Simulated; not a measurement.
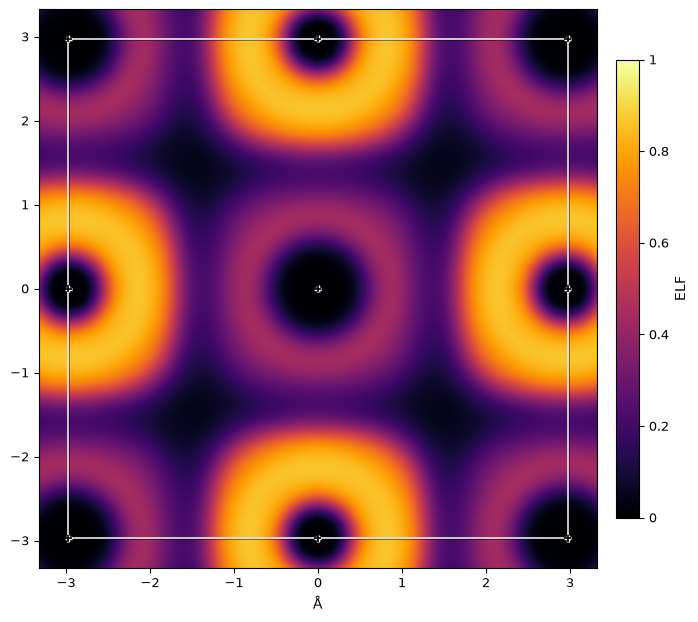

The electron localisation function on a plane through atoms (crosses mark nuclei in the plane).

These are results of DFT PBE, scalar-relativistic, plane waves, PAW, not measurements.

Candidates:
A. PbS, a = 5.95 Å, b = 5.95 Å, c = 5.95 Å, α = 90.00°, β = 90.00°, γ = 90.00°. Space group Fm-3m; a structure generated by program, which may or may not match a known phase; changed on purpose from its base cell (volume × 0.97, shape and atoms relaxed).
B. P, a = 6.65 Å, b = 6.65 Å, c = 5.22 Å, α = 90.00°, β = 90.00°, γ = 120.00°. Space group P6₅22; a structure generated by program, which may or may not match a known phase.
C. YbCl$_{2}$, a = 6.43 Å, b = 6.55 Å, c = 4.17 Å, α = 90.00°, β = 90.00°, γ = 90.00°. Space group Pnnm; a structure generated by program, which may or may not match a known phase; computed without spin polarisation; no Hubbard U on the f states and no spin–orbit coupling.

Question: Which system is this?

Answer: Candidate A: PbS on the (010) plane of the conventional cell, which holds Pb and S. Pb–S (2.97 Å): the ELF peaks at about 0.85 in the valence shell of S, 0.8 Å from its nucleus, and drops to about 0.20 between the two atoms.

Wall time of the runs: PBE fixed-volume relaxation (2 atoms), 60 s on one thread; PBE cell relaxation (2 runs, 6 to 12 atoms), 18 s to 3.4 min each on 1 to 4 threads. They ran on Arm Neoverse V1 or Arm Neoverse V2. This isn't a like-for-like benchmark. The hosts were shared with other jobs. The program was a development build.
